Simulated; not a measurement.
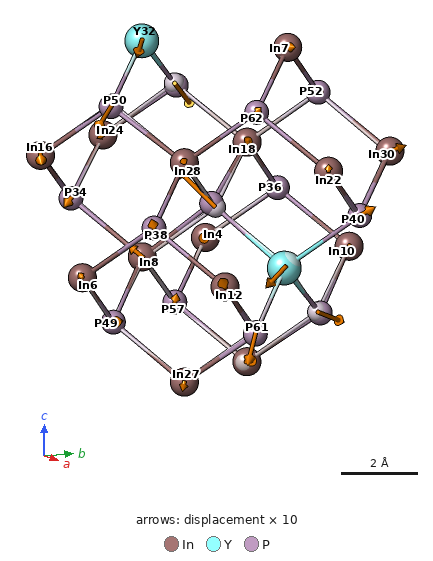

This is a relaxation of a defect cell of composition In30Y2P32. The starting structure is drawn faded, the final one solid; orange arrows show the displacements, magnified 10 times.

Style: ball-and-stick. Shown: the atoms within 5.0 Å of the atom that moves most (axes of the cell of the calculation), slightly off an axis.

Method: DFT, PBEsol, PAW, plane waves. Set-up: plane-wave cutoff 420 eV; k-point mesh 1 × 1 × 1; mesh shifted by (0.25, 0.25, 0.25); no spin polarisation; atoms relaxed in a fixed cell; force threshold 0.03 eV/Å; at most 80 steps.

Which element moves most?

Answer. Phosphorus: up to 0.15 Å, against 0.09 Å for yttrium.

What happened in the run?

Answer. Over 4 geometry steps the energy falls by 0.881 eV per cell of the calculation. The largest force component goes from 0.99 to 0.0094 eV/Å. A P atom moves most: 0.15 Å roughly along [−1 −1 1]. By element the largest moves are P 0.15 Å, Y 0.09 Å, In 0.07 Å. The cell doesn't change. Some distances before and after: P–Y 2.525 → 2.676 Å, P–Y 2.531 → 2.657 Å, P–Y 2.562 → 2.657 Å, P–Y 2.581 → 2.655 Å. Among the angles between lasting bonds that change: In–P–Y 109.0° → 104.7°, In–P–In 110.4° → 113.9°, P–In–P 110.5° → 107.5°.

Run time: the PBEsol relaxation behind this (64 atoms in its input) needed 6.4 s (wall time) on one NVIDIA GB200 GPU, with 8 threads of Arm Neoverse V2. Launch command: `dft run in.yaml --threads 8 --pin off --max-ram 118750MiB --runs-dir r --events-out ev --progress --plain --backend cuda --devices 0, --max-vram 170GiB`. The host was shared, so the time is rough. The program was a development build.
